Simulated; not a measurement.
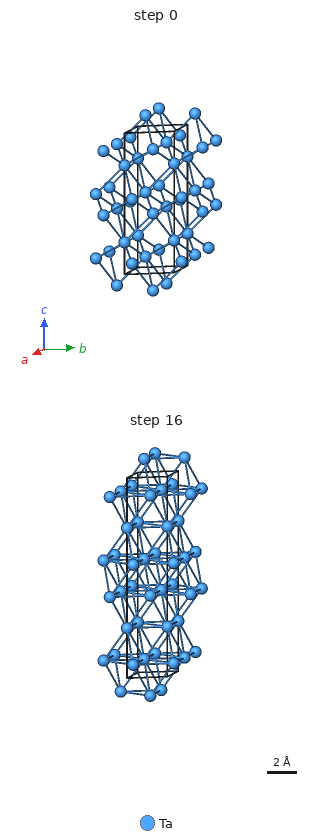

The structure of solid Ta (built on the grey arsenic (A7)_166 type) (coarse preliminary run) before (top) and after (bottom) a relaxation, at one scale.

The picture is a ball-and-stick view of the conventional cell (3 times the calculation's cell), seen slightly off an axis. Lengths and directions refer to the drawn axes.

Case: grey arsenic (A7) type (R-3m, No. 166).

The calculation used DFT PBEsol, scalar-relativistic, plane waves, PAW.

Input file:
```yaml
crystal:
  lattice:
    - [1.8187969412, 1.0500829036, 3.3727408664]
    - [-1.8187969412, 1.0500829036, 3.3727408664]
    - [0.0, -2.1001658073, 3.3727408664]
  atoms:
    - { symbol: Ta, position: [0.22754, 0.22754, 0.22754] }
    - { symbol: Ta, position: [0.77246, 0.77246, 0.77246] }
basis:
  ecutwfc: 420
kpoints:
  mp_grid: { grid: [6, 6, 6] }
hamiltonian:
  xc: pbesol
scf:
  occupations: { method: gaussian, width: 0.1 }
  lower_state_search: "off"
output:
  forces: true
  stress: true
  eigenvalues: true
relax:
  adjacent_minimum: "off"
  f_tol: 0.04
  max_steps: 70
  cell: { stress_tol: 0.4 }
```

Describe what moved and what it gained.

Answer. The largest moves relative to the cell, 0.32 Å, are those of Ta1 and Ta2. Ta2 goes along −c. Cell: a = b 3.638 → 2.969 Å (−18.4 %), c 10.118 → 14.337 Å (+41.7 %). Volume −5.6 %. Among the contacts that change: Ta1–Ta1 3.638 → 2.969 Å, Ta1–Ta2 2.435 → 2.941 Å, Ta1–Ta2 (another image) 2.999 → 2.941 Å. Bond angles that change, for instance: Ta2–Ta1–Ta2 96.7° → 60.6°, Ta2–Ta1–Ta2 93.4° → 119.4°, Ta2–Ta1–Ta2 164.8° → 180.0°. The space group, which depends on the tolerance, stays R-3m (No. 166). The energy falls by 3.358 eV per cell of the calculation in 14 accepted moves (16 points after the start). The largest force component goes from 6.8 to 0.00032 eV/Å. The pressure goes from 14.39 to 0.02 GPa. The SCF was repeated twice at an unchanged geometry on a basis and grid sized afresh for the cell, which shifted the energy by 19.5 meV per cell of the calculation at most. The run took about 13 core-seconds on a shared host.
